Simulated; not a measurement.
## Electronic structure of ZrH in real space

```xyz
2
Lattice="3.1410 0.0000 0.0000 -1.5705 2.7202 0.0000 0.0000 0.0000 2.9086" Properties=species:S:1:pos:R:3 pbc="T T T"
Zr    0.0000    0.0000    0.0000
H     0.0000    1.8135    1.4543
```

Space group P-6m2; a structure generated by program, which may or may not match a known phase; computed without spin polarisation.

The calculation used an electronic-structure code, DFT PBE, scalar-relativistic, plane waves, PAW.

Core electrons are frozen (PAW), and the valence fields are smoothed inside the atomic spheres.

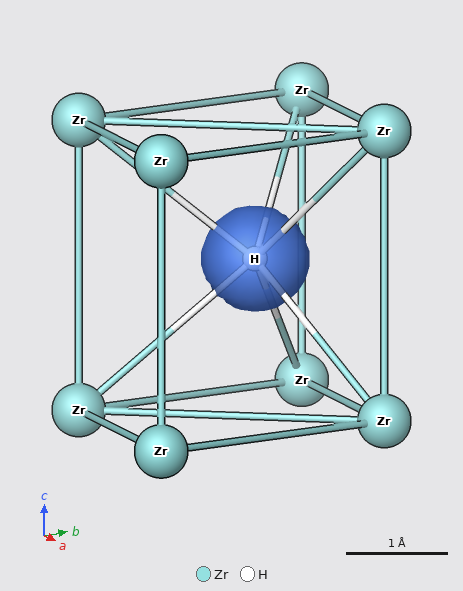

Figure 1. Isosurface of the electron localisation function at 0.9 (blue), seen slightly off an axis. Core shells and regions of very low density are left out. Sticks mark near contacts.

**Describe the localisation domains.**

At this value the surface marks out one region around a hydrogen nucleus, counted in one cell of 2 atoms. Any copies at cell faces, edges or corners count once.


Zr–H (2.32 Å): the ELF climbs to about 1 towards the hydrogen. Zr–Zr (2.91 Å): the ELF is about 0.40 at the midpoint.

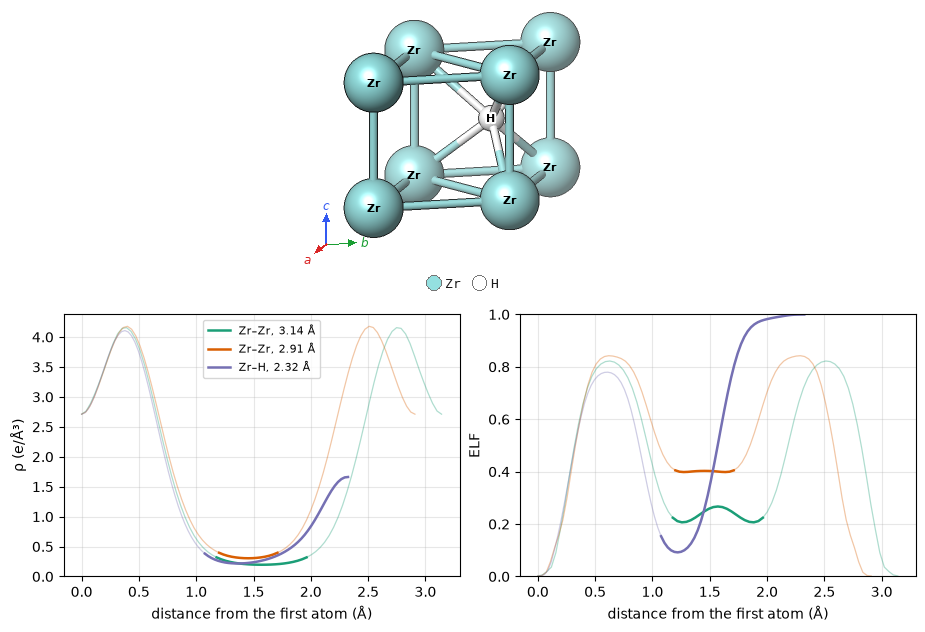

Figure 2. Valence pseudo-density and electron localisation function along straight lines between neighbouring atoms. Thin, pale parts lie inside the atomic spheres. The structure is drawn too.

**What can be read from the curves?**

Zr–Zr (3.14 Å): ρ at the midpoint is about 0.2 e/Å³; the ELF is about 0.25 at the midpoint: no localised pair shows between them.
Zr–Zr (2.91 Å): the density is about 0.3 e/Å³ at the midpoint; the ELF is about 0.40 at the midpoint.
Zr–H (2.32 Å): the density is about 0.28 e/Å³ at the midpoint; the ELF climbs to about 1 towards the hydrogen.

**Does the calculation give a band gap?**

It has no gap at the Fermi level at this level of theory.

Run time: the PBE cell relaxation behind this (2 atoms in its input) took 1.7 min on one thread of Arm Neoverse V1, with a peak memory of 0.53 GiB. The command was `dft run input.yaml --threads 1 --pin off --max-ram 2560MiB --backend cpu --events-out ev --progress --plain --runs-dir out`. The host was shared, and the program was a development build.
